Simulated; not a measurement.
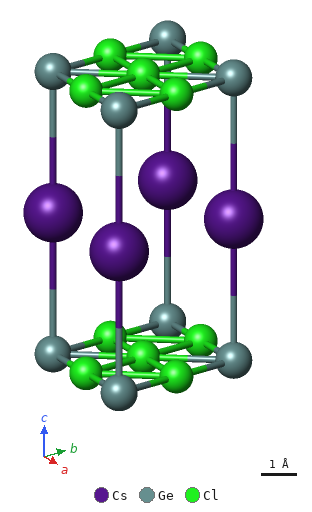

This is the input geometry for a relaxation of solid CsGeCl$_{3}$ (a generated structure, set up in P6/mmm) (coarse preliminary run). The picture is a ball-and-stick view of the cell of the calculation, seen slightly off an axis.

The calculation used DFT PBE, scalar-relativistic, plane waves, PAW.

Input
```yaml
crystal:
  lattice:
    - [5.24720862, 0.0, 0.0]
    - [-2.62360431, 4.54421596, 0.0]
    - [0.0, 0.0, 8.3281509]
  atoms:
    - { symbol: Cs, position: [0.0, 0.0, 0.5] }
    - { symbol: Ge, position: [0.0, 0.0, 0.0] }
    - { symbol: Cl, position: [0.5, 0.0, 0.0] }
    - { symbol: Cl, position: [0.0, 0.5, 0.0] }
    - { symbol: Cl, position: [0.5, 0.5, 0.0] }
basis:
  ecutwfc: 420
kpoints:
  mp_grid: { grid: [6, 6, 2] }
hamiltonian:
  xc: pbe
scf:
  occupations: { method: gaussian, width: 0.1 }
  lower_state_search: "off"
output:
  forces: true
  stress: true
  eigenvalues: true
relax:
  adjacent_minimum: "off"
  f_tol: 0.04
  max_steps: 70
  cell: { stress_tol: 0.4 }
```

Run as
```bash
dft run input.yaml --threads 1 --pin off --max-ram 2048MiB --backend cpu --events-out ev --progress --plain --runs-dir out
```

### Where does the relaxation end?

No atom moves by more than 0.005 Å relative to the cell. The drawn cell changes as follows: a = b 5.247 → 5.976 Å (+13.9 %), c 8.328 → 6.490 Å (−22.1 %); the volume changes by +1.1 %. Near-neighbour distances that change, for instance: Cs1–Ge2 4.164 → 3.245 Å, Cs1–Cl3 4.922 → 4.411 Å, Cl3–Cl4 2.624 → 2.988 Å, Ge2–Cl3 2.624 → 2.988 Å. The space group stays P6/mmm (No. 191). After 6 accepted moves (7 points after the start) the energy has fallen by 2.512 eV per cell of the calculation. All forces vanish by symmetry, so only the cell relaxes. Pressure: 6.86 GPa at the start and −0.06 GPa at the end. At 1 point the geometry stayed and the basis and grid were re-selected for the new cell (energy shift of 11.8 meV per cell of the calculation at most each time). The run took 24 s on 1 thread of Intel(R) Xeon(R) Platinum 8559C (Emerald Rapids), with other jobs on the host, peak memory 0.52 GiB.

The structure at the end:

```xyz
5
Lattice="5.9763 0.0000 0.0000 -2.9882 5.1757 0.0000 0.0000 0.0000 6.4896" Properties=species:S:1:pos:R:3 pbc="T T T"
Cs    5.9763    0.0000    3.2448
Ge    5.9763    0.0000    6.4896
Cl    2.9882    0.0000    6.4896
Cl    4.4823    2.5878    6.4896
Cl    1.4941    2.5878    6.4896
```

After the run, drawn alike:

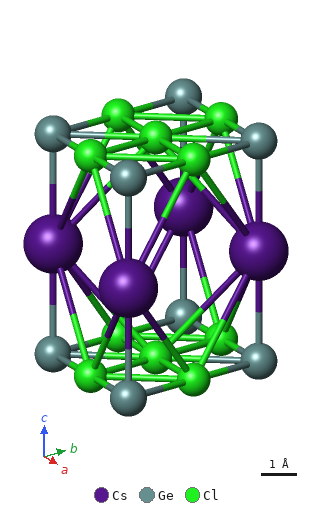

Limits of the set-up: the k-point mesh is coarse for a cell with partly filled bands.
